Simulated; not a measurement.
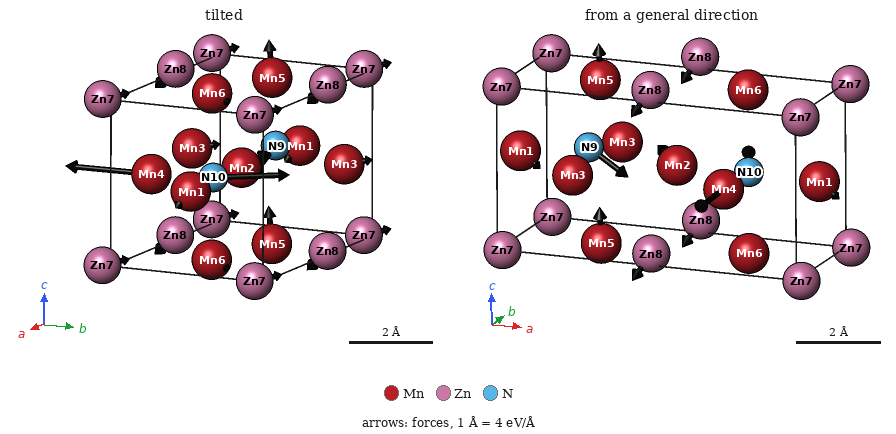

The image is a spheres-only drawing of a crystal, viewed slightly off an axis and from a general direction. One simulation cell is framed, with atoms on its boundary repeated. The arrows are the computed forces on the atoms.

System: Mn$_{3}$ZnN. Computational set-up: DFT, PAW plane waves, PBE, 420 eV cutoff, 3×5×5 k-points, Fermi-Dirac smearing of 0.1 eV, no spin polarisation (a spin-restricted run, not always the ground state).

Judging by the arrows, is the geometry relaxed?

Answer. No. The atoms still feel forces of up to about 6.9 eV/Å, far above a usual threshold of 0.01 to 0.03 eV/Å.

The geometry is that of a known structure type with the cell strained and the atoms shaken on purpose, without relaxation. It was run through an electronic-structure code as a DFT input.

Timing: the run behind this (10 atoms in its input) took 58 s of wall time on 2 threads (processor not recorded). The program was a development build.
